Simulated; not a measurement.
## Molecular dynamics, with input and output: KCl (part 1 of 2)

KCl (P6₃/mmc, 4 atoms in the cell), computed with DFT, r2SCAN, plane waves, PAW, no spin polarisation.

The structure was built on a prototype by a generator. The geometry comes from this level: r2SCAN. It belongs to a series of runs on one base structure; here: NVT, Nosé–Hoover thermostat at 1300 K.

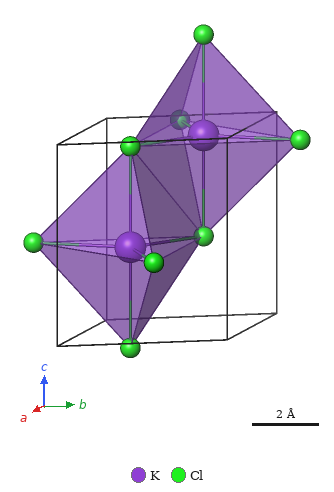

Figure 1. The structure as given in the input (polyhedral view of the cell of the calculation, seen slightly off an axis; polyhedra are completed across the faces of the cell).

## Results in brief

- outcome: finished
- mean temperature over the second half: 713 K
- trajectory: 30 steps, 90 fs
- ensemble: nvt_nose_hoover
- temperature in the input: 1300 K
- time step: 3.0 fs
- space group of the start (tolerance 0.01 Å): P6₃/mmc (194)
- electrons treated: 32
- potential energy (free energy of the electrons) (last step): −5260.4518 eV
- Fermi energy (last step): 2.036 eV
- largest force (length of the vector) (last step): 0.619 eV/Å
- hardware: 4 threads of Intel Xeon @ 2.70GHz, 189 GiB of memory available, shared host
- wall time: 2.2 min (CPU time 7.9 min)
- peak memory: 0.84 GiB

## Notes

The k-point mesh may be coarse for a cell of this size, so the results may not be converged. So short a trajectory is not equilibrated. The mean temperature stays far from the 1300 K of the thermostat over the second half: the run isn't equilibrated.

## Input
```yaml
crystal:
  lattice:
    - [5.3438035411, 0.0, 0.0]
    - [-2.6719017706, 4.6278696194, 0.0]
    - [0.0, 0.0, 6.2391672516]
  atoms:
    - { symbol: K, position: [0.3333333333, 0.6666666667, -0.0625] }
    - { symbol: K, position: [0.6666666667, 0.3333333333, 0.4375] }
    - { symbol: Cl, position: [0.3333333333, 0.6666666667, 0.4375] }
    - { symbol: Cl, position: [0.6666666667, 0.3333333333, 0.9375] }
kpoints:
  mp_grid: { grid: [6, 6, 2] }
hamiltonian:
  xc: r2scan
scf:
  occupations: { method: fermi_dirac, width: 0.112 }
md:
  ensemble: nvt_nose_hoover
  temperature: 1300
  timestep: 3.0
  n_steps: 30
  initial_velocities: maxwell_boltzmann
  seed: 1344
```

Launch command:
```bash
dft run input.yaml --threads 4 --pin off --max-ram 3686MiB --backend cpu --events-out ev --progress --plain --runs-dir out
```

## Log
```
Warning: md: disabling space-group detection — thermal motion breaks the input geometry's symmetry, so no spatial operation reduces the k-mesh or symmetrises the density; time reversal is kept, so that k and −k are solved as one point where they differ and the mesh holds both, and exact exchange and, on two spinor components, a DFT+U term hold to it where the run has them: on two components no moment then forms, and a state that bears one, which a typed moment (crystal.atoms[].spin; refused beside efield: under a hybrid functional) reaches, can lie lower, under hf by electronvolts; crystal.symmetry.detect: false (a key that needs symmetry detection or time reversal refuses this as the deck is read) with time_reversal: false beside it drops time reversal too
Engine: dft, x86_64-unknown-linux-gnu
Pseudopotentials: kind: paw
Pseudopotential: K, paw, valence charge 9, recommended cutoff 500 eV (meta_gga), K.paw
Pseudopotential: Cl, paw, valence charge 7, recommended cutoff 500 eV (meta_gga), Cl.paw
Functional definition: r2SCAN
  parameter k0 = 0.174
  parameter k1 = 0.065
  parameter a1 = 4.9479
  exchange = r2scan_x(k0 = k0, k1 = k1, a1 = a1)
  correlation = r2scan_c
Crystal: 4 atoms, lattice volume = 154.297 Å³
Basis set: ecut = 500 eV, 3899 PW (Γ), exchange–correlation on 160×160×192 points (64 copies of the dense FFT grid, shifted against one another)
Bands: 20, of which v1, the nominal top of the filled ones, is band 16 counted from 1 (15 counted from 0)
Symmetry: 1 space group operations
k-points: 40 of 72 (time reversal used)
Non-local potential: K, projectors of the file, l = 0: 3, l = 1: 2, l = 2: 2
Non-local potential: Cl, projectors of the file, l = 0: 2, l = 1: 2, l = 2: 2
PAW form: soft (Blöchl's): semilocal exchange-correlation on the pseudo side does not see the compensation charge
PAW frozen core: K, regenerated for the run's functional (the file was generated under x = pbe(κ = 0.804, μ = 0.2195149727645171), c = pbe(β = 0.06672455060314922))
PAW frozen core: Cl, regenerated for the run's functional (the file was generated under x = pbe(κ = 0.804, μ = 0.2195149727645171), c = pbe(β = 0.06672455060314922))
PAW one-centre angular grid: K, 302 points (default); XC on 160 Gauss nodes
PAW one-centre angular grid: Cl, 302 points (default); XC on 160 Gauss nodes
Initial density: superposition of atomic densities (neutral atoms: chi_scale 0, normalization atom), corrected by the library's trained network
Initial wavefunctions: pseudopotential atomic-orbital guess
Functional: x = r2scan, c = r2scan; τ floored in thin density (d = 2e-4 eV/Å³)
SCF iter   1: F=—  HF=-5260.632413 eV  |F-HF|=—  |Δ(HF+E_count)|=         —  Δρ=3.45e-3  dr2=8.85e-3  dr2_τ=3.44e-3  ethr=1.77e-3  ⟨swp⟩=6.5  Hψ=4254  notcnv=0
preconditioner: auto → Resta (q_TF=auto, 2.099 Å⁻¹)  ε∞=2.1  [insulator: Δε(μ)=5.428 eV  Ē_g=14.861 eV  σ=0.112 eV  W_gap=1.00  n_scr=22 (ndim 8)  ℏωp=15.8 eV  f_vac=0.253  D(μ)=0.00/eV (n_scr^D=0)  ε∞_Penn≈2.1]
SCF iter   2: F=—  HF=-5260.672445 eV  |F-HF|=—  |Δ(HF+E_count)|=   4.00e-2  Δρ=1.72e-3  dr2=2.15e-3  dr2_τ=7.47e-5  ethr=2.77e-5  ⟨swp⟩=2.0  Hψ=1840  notcnv=0
SCF iter   3: F=—  HF=-5260.672712 eV  |F-HF|=—  |Δ(HF+E_count)|=   2.67e-4  Δρ=2.24e-4  dr2=6.67e-5  dr2_τ=9.85e-6  ethr=6.73e-6  ⟨swp⟩=2.5  Hψ=1493  notcnv=0
SCF iter   4: F=—  HF=-5260.672791 eV  |F-HF|=—  |Δ(HF+E_count)|=   7.92e-5  Δρ=3.85e-5  dr2=3.53e-6  dr2_τ=6.89e-7  ethr=2.09e-7  ⟨swp⟩=2.5  Hψ=1359  notcnv=0
SCF iter   5: F=—  HF=-5260.672895 eV  |F-HF|=—  |Δ(HF+E_count)|=   1.04e-4  Δρ=1.03e-5  dr2=3.33e-7  dr2_τ=1.37e-8  ethr=1.10e-8  ⟨swp⟩=2.1  Hψ=1091  notcnv=0
SCF iter   6: F=—  HF=-5260.672896 eV  |F-HF|=—  |Δ(HF+E_count)|=   1.20e-6  Δρ=1.84e-6  dr2=8.84e-9  dr2_τ=6.25e-10  ethr=1.04e-9  ⟨swp⟩=2.3  Hψ=1357  notcnv=0
SCF iter   7: F=-5260.672896 eV  HF=-5260.672896 eV  |F-HF|=3.46e-11  |Δ(HF+E_count)|=   3.01e-8  Δρ=6.52e-7  dr2=8.72e-10  dr2_τ=1.25e-10  ethr=1.25e-11  ⟨swp⟩=4.0  Hψ=2879  notcnv=0
SCF 1 converged in 7 iterations: F = -5260.672896 eV  dr2 = 8.72e-10
  greatest PAW one-centre occupation: 0.989 electrons in one spin orbital (limit 2), on the K atom at site 0 (counted from 0), in its partial waves of l = 0
md step     0: t =     0.00 fs  T =  1300.0 K  F+E_penalty+E_count = -5260.67289584 eV  E_kin = 0.504114 eV  conserved = -5260.16878184 eV  (7 SCF iters)
Initial density: handed on by an earlier stage of this run
Initial wavefunctions: those handed on with the density
iter 1 solved again at ethr=1.25e-5 eV; its pass at ethr=3.10e-3 eV (dr2=4.02e-3 eV) is discarded
SCF iter   1: F=—  HF=-5260.651046 eV  |F-HF|=—  |Δ(HF+E_count)|=         —  Δρ=1.33e-3  dr2=4.10e-3  dr2_τ=8.56e-2  ethr=1.25e-5  ⟨swp⟩=1.4  Hψ=5260  notcnv=0
preconditioner: auto → Resta (q_TF=auto, 2.099 Å⁻¹)  ε∞=2.1  [insulator: Δε(μ)=5.349 eV  Ē_g=14.783 eV  σ=0.112 eV  W_gap=1.00  n_scr=22 (ndim 8)  ℏωp=15.8 eV  f_vac=0.258  D(μ)=0.00/eV (n_scr^D=0)  ε∞_Penn≈2.1]
SCF iter   2: F=—  HF=-5260.670183 eV  |F-HF|=—  |Δ(HF+E_count)|=   1.91e-2  Δρ=6.40e-4  dr2=8.60e-4  dr2_τ=6.06e-5  ethr=1.25e-5  ⟨swp⟩=2.0  Hψ=1604  notcnv=0
SCF iter   3: F=—  HF=-5260.669863 eV  |F-HF|=—  |Δ(HF+E_count)|=   3.20e-4  Δρ=2.23e-4  dr2=4.87e-5  dr2_τ=1.14e-5  ethr=2.69e-6  ⟨swp⟩=2.7  Hψ=1506  notcnv=0
SCF iter   4: F=—  HF=-5260.669889 eV  |F-HF|=—  |Δ(HF+E_count)|=   2.60e-5  Δρ=5.16e-5  dr2=3.95e-6  dr2_τ=4.13e-7  ethr=1.52e-7  ⟨swp⟩=2.0  Hψ=1277  notcnv=0
SCF iter   5: F=—  HF=-5260.669989 eV  |F-HF|=—  |Δ(HF+E_count)|=   9.97e-5  Δρ=1.13e-5  dr2=3.28e-7  dr2_τ=1.14e-8  ethr=1.23e-8  ⟨swp⟩=2.2  Hψ=1449  notcnv=0
SCF iter   6: F=—  HF=-5260.669989 eV  |F-HF|=—  |Δ(HF+E_count)|=   1.48e-7  Δρ=2.37e-6  dr2=1.06e-8  dr2_τ=1.22e-9  ethr=1.03e-9  ⟨swp⟩=2.0  Hψ=1231  notcnv=0
SCF iter   7: F=-5260.669989 eV  HF=-5260.669989 eV  |F-HF|=6.20e-10  |Δ(HF+E_count)|=   1.01e-8  Δρ=4.34e-7  dr2=4.02e-10  dr2_τ=4.38e-11  ethr=1.25e-11  ⟨swp⟩=4.6  Hψ=2833  notcnv=0
SCF 2 converged in 7 iterations: F = -5260.669989 eV  dr2 = 4.02e-10
md step     1: t =     3.00 fs  T =  1292.4 K  F+E_penalty+E_count = -5260.66998877 eV  E_kin = 0.501180 eV  conserved = -5260.16880950 eV  (7 SCF iters)
[... from here on the SCF iterations and repeated set-up lines of each step are left out, up to the last step ...]
SCF 3 converged in 7 iterations: F = -5260.661077 eV  dr2 = 3.88e-10
md step     2: t =     6.00 fs  T =  1269.4 K  F+E_penalty+E_count = -5260.66107715 eV  E_kin = 0.492256 eV  conserved = -5260.16882911 eV  (7 SCF iters)
SCF 4 converged in 7 iterations: F = -5260.645985 eV  dr2 = 3.75e-10
md step     3: t =     9.00 fs  T =  1230.5 K  F+E_penalty+E_count = -5260.64598530 eV  E_kin = 0.477181 eV  conserved = -5260.16884064 eV  (7 SCF iters)
SCF 5 converged in 7 iterations: F = -5260.624700 eV  dr2 = 3.55e-10
md step     4: t =    12.00 fs  T =  1175.9 K  F+E_penalty+E_count = -5260.62469980 eV  E_kin = 0.455971 eV  conserved = -5260.16883902 eV  (7 SCF iters)
SCF 6 converged in 5 iterations: F = -5260.597439 eV  dr2 = 6.20e-10
md step     5: t =    15.00 fs  T =  1106.0 K  F+E_penalty+E_count = -5260.59743936 eV  E_kin = 0.428880 eV  conserved = -5260.16881704 eV  (5 SCF iters)
SCF 7 converged in 3 iterations: F = -5260.564743 eV  dr2 = 1.07e-9
md step     6: t =    18.00 fs  T =  1022.4 K  F+E_penalty+E_count = -5260.56474347 eV  E_kin = 0.396477 eV  conserved = -5260.16877365 eV  (3 SCF iters)
SCF 8 converged in 3 iterations: F = -5260.527517 eV  dr2 = 7.82e-10
md step     7: t =    21.00 fs  T =   927.6 K  F+E_penalty+E_count = -5260.52751720 eV  E_kin = 0.359700 eV  conserved = -5260.16869902 eV  (3 SCF iters)
SCF 9 converged in 3 iterations: F = -5260.487102 eV  dr2 = 8.18e-10
md step     8: t =    24.00 fs  T =   825.0 K  F+E_penalty+E_count = -5260.48710193 eV  E_kin = 0.319903 eV  conserved = -5260.16859509 eV  (3 SCF iters)
SCF 10 converged in 3 iterations: F = -5260.445265 eV  dr2 = 8.24e-10
md step     9: t =    27.00 fs  T =   719.1 K  F+E_penalty+E_count = -5260.44526511 eV  E_kin = 0.278848 eV  conserved = -5260.16846751 eV  (3 SCF iters)
SCF 11 converged in 7 iterations: F = -5260.404138 eV  dr2 = 2.94e-10
md step    10: t =    30.00 fs  T =   615.4 K  F+E_penalty+E_count = -5260.40413809 eV  E_kin = 0.238642 eV  conserved = -5260.16832253 eV  (7 SCF iters)
SCF 12 converged in 4 iterations: F = -5260.366083 eV  dr2 = 6.49e-10
md step    11: t =    33.00 fs  T =   519.9 K  F+E_penalty+E_count = -5260.36608267 eV  E_kin = 0.201611 eV  conserved = -5260.16817443 eV  (4 SCF iters)
SCF 13 converged in 3 iterations: F = -5260.333465 eV  dr2 = 5.11e-10
md step    12: t =    36.00 fs  T =   438.6 K  F+E_penalty+E_count = -5260.33346493 eV  E_kin = 0.170073 eV  conserved = -5260.16804193 eV  (3 SCF iters)
SCF 14 converged in 3 iterations: F = -5260.308388 eV  dr2 = 3.57e-10
md step    13: t =    39.00 fs  T =   376.8 K  F+E_penalty+E_count = -5260.30838777 eV  E_kin = 0.146098 eV  conserved = -5260.16794338 eV  (3 SCF iters)
SCF 15 converged in 2 iterations: F = -5260.292414 eV  dr2 = 3.30e-9
md step    14: t =    42.00 fs  T =   338.4 K  F+E_penalty+E_count = -5260.29241375 eV  E_kin = 0.131244 eV  conserved = -5260.16789397 eV  (2 SCF iters)
SCF 16 converged in 3 iterations: F = -5260.286336 eV  dr2 = 6.70e-10
md step    15: t =    45.00 fs  T =   325.8 K  F+E_penalty+E_count = -5260.28633561 eV  E_kin = 0.126338 eV  conserved = -5260.16790214 eV  (3 SCF iters)
SCF 17 converged in 2 iterations: F = -5260.290053 eV  dr2 = 3.88e-9
md step    16: t =    48.00 fs  T =   338.8 K  F+E_penalty+E_count = -5260.29005346 eV  E_kin = 0.131365 eV  conserved = -5260.16796686 eV  (2 SCF iters)
SCF 18 converged in 3 iterations: F = -5260.302587 eV  dr2 = 8.73e-10
md step    17: t =    51.00 fs  T =   375.1 K  F+E_penalty+E_count = -5260.30258693 eV  E_kin = 0.145471 eV  conserved = -5260.16807797 eV  (3 SCF iters)
SCF 19 converged in 3 iterations: F = -5260.322218 eV  dr2 = 2.07e-10
md step    18: t =    54.00 fs  T =   430.9 K  F+E_penalty+E_count = -5260.32221775 eV  E_kin = 0.167094 eV  conserved = -5260.16821796 eV  (3 SCF iters)
SCF 20 converged in 3 iterations: F = -5260.346731 eV  dr2 = 7.03e-10
md step    19: t =    57.00 fs  T =   500.8 K  F+E_penalty+E_count = -5260.34673108 eV  E_kin = 0.194182 eV  conserved = -5260.16836760 eV  (3 SCF iters)
SCF 21 converged in 6 iterations: F = -5260.373698 eV  dr2 = 3.04e-9
md step    20: t =    60.00 fs  T =   578.8 K  F+E_penalty+E_count = -5260.37369752 eV  E_kin = 0.224450 eV  conserved = -5260.16850834 eV  (6 SCF iters)
SCF 22 converged in 3 iterations: F = -5260.400744 eV  dr2 = 1.61e-9
md step    21: t =    63.00 fs  T =   659.2 K  F+E_penalty+E_count = -5260.40074413 eV  E_kin = 0.255636 eV  conserved = -5260.16862608 eV  (3 SCF iters)
SCF 23 converged in 3 iterations: F = -5260.425775 eV  dr2 = 1.11e-9
md step    22: t =    66.00 fs  T =   736.8 K  F+E_penalty+E_count = -5260.42577461 eV  E_kin = 0.285708 eV  conserved = -5260.16871280 eV  (3 SCF iters)
SCF 24 converged in 3 iterations: F = -5260.447112 eV  dr2 = 7.35e-10
md step    23: t =    69.00 fs  T =   807.2 K  F+E_penalty+E_count = -5260.44711229 eV  E_kin = 0.313004 eV  conserved = -5260.16876542 eV  (3 SCF iters)
SCF 25 converged in 3 iterations: F = -5260.463571 eV  dr2 = 3.56e-10
md step    24: t =    72.00 fs  T =   867.3 K  F+E_penalty+E_count = -5260.46357113 eV  E_kin = 0.336309 eV  conserved = -5260.16878371 eV  (3 SCF iters)
SCF 26 converged in 3 iterations: F = -5260.474471 eV  dr2 = 4.26e-10
md step    25: t =    75.00 fs  T =   915.2 K  F+E_penalty+E_count = -5260.47447141 eV  E_kin = 0.354877 eV  conserved = -5260.16877012 eV  (3 SCF iters)
SCF 27 converged in 3 iterations: F = -5260.479610 eV  dr2 = 4.59e-10
md step    26: t =    78.00 fs  T =   950.1 K  F+E_penalty+E_count = -5260.47960986 eV  E_kin = 0.368414 eV  conserved = -5260.16872980 eV  (3 SCF iters)
SCF 28 converged in 2 iterations: F = -5260.479204 eV  dr2 = 2.93e-9
md step    27: t =    81.00 fs  T =   972.3 K  F+E_penalty+E_count = -5260.47920379 eV  E_kin = 0.377030 eV  conserved = -5260.16866885 eV  (2 SCF iters)
SCF 29 converged in 3 iterations: F = -5260.473826 eV  dr2 = 9.45e-10
md step    28: t =    84.00 fs  T =   983.0 K  F+E_penalty+E_count = -5260.47382599 eV  E_kin = 0.381192 eV  conserved = -5260.16859184 eV  (3 SCF iters)
SCF 30 converged in 2 iterations: F = -5260.464329 eV  dr2 = 3.17e-9
md step    29: t =    87.00 fs  T =   984.2 K  F+E_penalty+E_count = -5260.46432947 eV  E_kin = 0.381654 eV  conserved = -5260.16850351 eV  (2 SCF iters)
iter 1 solved again at ethr=3.89e-6 eV; its pass at ethr=3.10e-3 eV (dr2=1.25e-3 eV) is discarded
SCF iter   1: F=—  HF=-5260.447454 eV  |F-HF|=—  |Δ(HF+E_count)|=         —  Δρ=8.94e-4  dr2=1.32e-3  dr2_τ=3.32e-2  ethr=3.89e-6  ⟨swp⟩=2.0  Hψ=5411  notcnv=0
preconditioner: auto → Resta (q_TF=auto, 2.099 Å⁻¹)  ε∞=2.2  [insulator: Δε(μ)=5.211 eV  Ē_g=14.685 eV  σ=0.112 eV  W_gap=1.00  n_scr=22 (ndim 8)  ℏωp=15.8 eV  f_vac=0.255  D(μ)=0.00/eV (n_scr^D=0)  ε∞_Penn≈2.2]
SCF iter   2: F=—  HF=-5260.451724 eV  |F-HF|=—  |Δ(HF+E_count)|=   4.27e-3  Δρ=3.89e-4  dr2=3.33e-4  dr2_τ=1.96e-5  ethr=3.89e-6  ⟨swp⟩=2.0  Hψ=1600  notcnv=0
SCF iter   3: F=—  HF=-5260.451646 eV  |F-HF|=—  |Δ(HF+E_count)|=   7.75e-5  Δρ=1.50e-4  dr2=2.48e-5  dr2_τ=4.99e-6  ethr=1.04e-6  ⟨swp⟩=3.0  Hψ=1599  notcnv=0
SCF iter   4: F=—  HF=-5260.451667 eV  |F-HF|=—  |Δ(HF+E_count)|=   2.08e-5  Δρ=4.52e-5  dr2=3.34e-6  dr2_τ=2.41e-7  ethr=7.75e-8  ⟨swp⟩=3.0  Hψ=1528  notcnv=0
SCF iter   5: F=—  HF=-5260.451764 eV  |F-HF|=—  |Δ(HF+E_count)|=   9.65e-5  Δρ=8.68e-6  dr2=1.15e-7  dr2_τ=6.84e-9  ethr=1.04e-8  ⟨swp⟩=2.0  Hψ=1321  notcnv=0
SCF iter   6: F=—  HF=-5260.451764 eV  |F-HF|=—  |Δ(HF+E_count)|=   2.51e-7  Δρ=1.97e-6  dr2=7.50e-9  dr2_τ=1.01e-9  ethr=3.59e-10  ⟨swp⟩=2.0  Hψ=1360  notcnv=0
SCF iter   7: F=-5260.451764 eV  HF=-5260.451764 eV  |F-HF|=9.92e-10  |Δ(HF+E_count)|=   5.90e-9  Δρ=4.93e-7  dr2=3.72e-10  dr2_τ=3.53e-11  ethr=1.25e-11  ⟨swp⟩=4.0  Hψ=2800  notcnv=0
SCF 31 converged in 7 iterations: F = -5260.451764 eV  dr2 = 3.72e-10
md step    30: t =    90.00 fs  T =   978.3 K  F+E_penalty+E_count = -5260.45176389 eV  E_kin = 0.379380 eV  conserved = -5260.16841134 eV  (7 SCF iters)
iter 1 solved again at ethr=1.13e-12 eV; its pass at ethr=3.10e-3 eV (dr2=3.62e-10 eV) is discarded
SCF iter   1: F=—  HF=-5260.451764 eV  |F-HF|=—  |Δ(HF+E_count)|=         —  Δρ=4.93e-7  dr2=3.72e-10  dr2_τ=3.52e-11  ethr=1.13e-12  ⟨swp⟩=3.5  Hψ=4842  notcnv=0
preconditioner: auto → Resta (q_TF=auto, 2.099 Å⁻¹)  ε∞=2.2  [insulator: Δε(μ)=5.209 eV  Ē_g=14.692 eV  σ=0.112 eV  W_gap=1.00  n_scr=22 (ndim 8)  ℏωp=15.8 eV  f_vac=0.255  D(μ)=0.00/eV (n_scr^D=0)  ε∞_Penn≈2.2]
SCF iter   2: F=-5260.451764 eV  HF=-5260.451764 eV  |F-HF|=4.55e-10  |Δ(HF+E_count)|=  6.51e-10  Δρ=2.78e-7  dr2=1.28e-10  dr2_τ=6.75e-12  ethr=1.13e-12  ⟨swp⟩=3.0  Hψ=2124  notcnv=0
SCF 32 converged in 2 iterations: F = -5260.451764 eV  dr2 = 1.28e-10
```

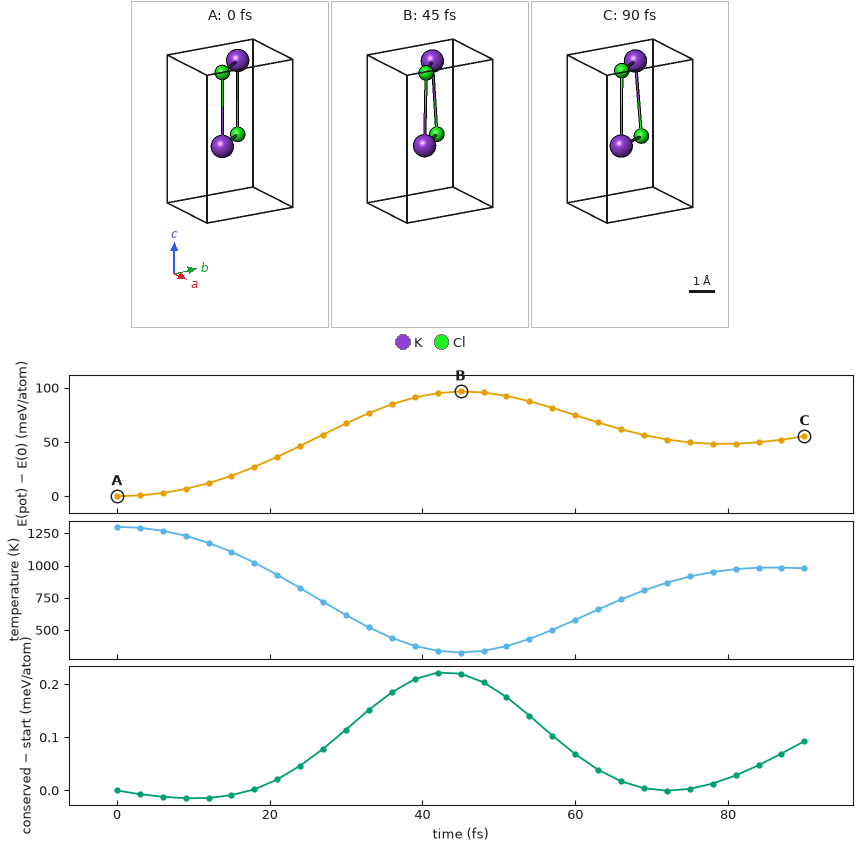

Figure 2. Frames of the molecular dynamics (ball-and-stick, simulation cell, seen slightly off an axis) above the curves, on which the letters mark them. The trajectory kept here has 31 frames over 90 fs. The temperature starts at 1300 K, ranges from 326 to 1300 K and averages 713 K over the second half. The potential energy ends 55.3 meV/atom above its first value. The conserved quantity stays within 0.24 meV/atom. With the common drift removed, the root-mean-square displacement is 0.35 Å.

```
SCF converged after 2 iterations
Free energy (F): -5260.451764 eV
Harris-Foulkes:  -5260.451764 eV  (|F-HF|=4.55e-10)
Internal energy: -5260.451764 eV  (E = F + TS)
E sigma→0 (E₀):  -5260.451764 eV
Fermi energy:    2.036107 eV
--- Per-component energies (eV) ---
  E_band       = -328.983656
  E_kinetic    = 831.355361
  E_local      = -2012.097978  (includes V_loc(G=0)·N_el)
  E_nonlocal   = 81.639913
  E_hartree    = 709.290653
  E_xc         = -477.533493
  E_vxc        = -644.736724  (∫ρ·V_xc dr)
  E_paw        = -2908.905379  (= ΣΔE_a)
  E_vpaw       = -40.995215  (= ΣTr[D̂ρ^β])
  E_aug_tail   = 0.000068  (compensation charges beyond the density's cutoff)
  E_vtau       = 37.269503  (kinetic-family band-sum trace: ∫τ·v_τ [+ j·A + Jᵃ·Aᵃ] dr)
  E_ewald      = -1483.535726
  E_core_change = -0.665184  (= ΣΔE_core)
  E_smearing   = -0.000000  (= −TS)
  E_closure    = 0.000000  (closes the sum)
  Σ components = -5260.451764   (vs F -5260.451764, Δ=0.00e0)
--- Forces (eV/Å), atoms counted from 1 ---
  atom   1  K     -0.19100729     0.23870627     0.10055749
  atom   2  K     -0.26591387     0.54444772    -0.12886118
  atom   3  Cl    -0.04379226    -0.49758357     0.01494689
  atom   4  Cl     0.50079556    -0.28558184     0.01335197
  max |Σ_I F_I| component: 8.21e-5 eV/Å
--- MD trajectory: 30 steps, t = 0.0 → 90.0 fs ---
  final state: T = 978.3 K   F+E_penalty+E_count = -5260.45176389 eV   E_kin = 0.379380 eV
  conserved energy: peak-to-peak 9.467e-4 eV (2.367e-4 eV/atom) over 90.0 fs
```

## File md.tsv
```
# step	time_fs	lagrangian_ev	e_kin_ev	conserved_ev	temperature_k	n_scf	instantaneous_pressure_gpa	pulay_correction_pressure_gpa	volume_ang3	basis_selection	selection_volumetric_strain	selection_max_deviatoric_strain	pulay_correction_read	pulay_correction_kernel_widenings	a_ang	b_ang	c_ang	alpha_deg	beta_deg	gamma_deg	quantum_kinetic_energy_ev	gyration_radius_ang	target_temperature_k	e_deformation_potential
0	0.000000	-5.2606728958e3	5.0411399584e-1	-5.2601687818e3	1300.0000	7	nan	nan	nan	nan	nan	nan	nan	nan	nan	nan	nan	nan	nan	nan	nan	nan	nan	0.0000000000e0
1	3.000000	-5.2606699888e3	5.0117992078e-1	-5.2601688095e3	1292.4337	7	nan	nan	nan	nan	nan	nan	nan	nan	nan	nan	nan	nan	nan	nan	nan	nan	nan	0.0000000000e0
2	6.000000	-5.2606610771e3	4.9225584821e-1	-5.2601688291e3	1269.4204	7	nan	nan	nan	nan	nan	nan	nan	nan	nan	nan	nan	nan	nan	nan	nan	nan	nan	0.0000000000e0
3	9.000000	-5.2606459853e3	4.7718125208e-1	-5.2601688406e3	1230.5463	7	nan	nan	nan	nan	nan	nan	nan	nan	nan	nan	nan	nan	nan	nan	nan	nan	nan	0.0000000000e0
4	12.000000	-5.2606246998e3	4.5597111550e-1	-5.2601688390e3	1175.8500	7	nan	nan	nan	nan	nan	nan	nan	nan	nan	nan	nan	nan	nan	nan	nan	nan	nan	0.0000000000e0
5	15.000000	-5.2605974394e3	4.2887978371e-1	-5.2601688170e3	1105.9874	5	nan	nan	nan	nan	nan	nan	nan	nan	nan	nan	nan	nan	nan	nan	nan	nan	nan	0.0000000000e0
6	18.000000	-5.2605647435e3	3.9647660720e-1	-5.2601687736e3	1022.4267	3	nan	nan	nan	nan	nan	nan	nan	nan	nan	nan	nan	nan	nan	nan	nan	nan	nan	0.0000000000e0
```
